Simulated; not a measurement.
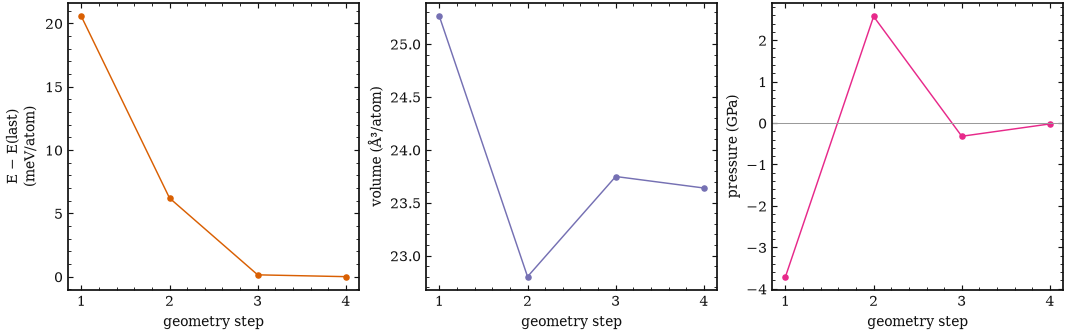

History of a geometry optimisation. The run: HgSe (Fm-3m, 2 atoms in the cell), by the program, DFT, PAW plane waves, r2SCAN; cutoff 500 eV, 10×10×10 k-mesh, Gaussian smearing of 0.1312 eV. Atoms and cell relax. A closing SCF on a freshly chosen basis isn't drawn.

The optimisation met its thresholds at geometry 4, counting the start as the first. The energy fell by about 21 meV/atom from the first step to the last. All forces vanish by symmetry, so only the cell moves. The volume shrinks from 25.3 to 23.6 Å³ per atom (−6 %), overshooting to 22.8 at step 2, as the pressure goes from −3.7 GPa to about 0 GPa.

The run behind this (2 atoms in its input) took 20 s of wall time on 2 threads (processor not recorded). The program was a development build.
